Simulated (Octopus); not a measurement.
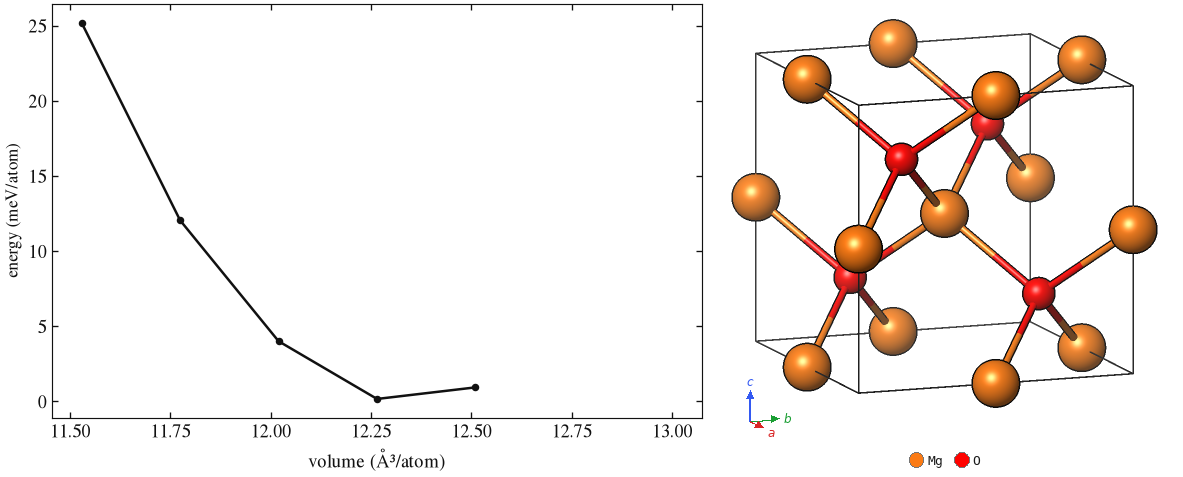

The plot gives the computed energy against volume for MgO, space group F-43m (No. 216) (cell built by us, not taken from a database). The conventional cell is drawn beside the plot.

Cell as given: a = 3.261 Å, b = 3.261 Å, c = 3.261 Å, α = 60.00°, β = 60.00°, γ = 60.00°; 2 atoms.

Calculation (Octopus 16.4): DFT on a real-space grid with pseudopotentials, no spin polarisation; energies at scaled volumes of the given cell, shape and fractions fixed, counted from the fit's minimum, third-order Birch-Murnaghan fit. Level: PBE.

k mesh 10×10×10; occupations Fermi–Dirac; smearing width 0.05 eV; potentials pseudodojo_pbe; program settings grid points 25,25,25.

The points at volume 12.76 Å³/atom and 13.00 Å³/atom are left out of the plot. What values does the calculation give there?

| volume (Å³/atom) | energy (meV/atom) |
| --- | --- |
| 12.76 | 4.86 |
| 13.00 | 12.69 |

Time and hardware: 8 timed runs behind this (PBE equation of state; inputs of 2 atoms) needed 2.9 to 21 min of wall time each (median 3 min), on one thread of Arm Neoverse V2. The hosts were shared, so the times are rough.
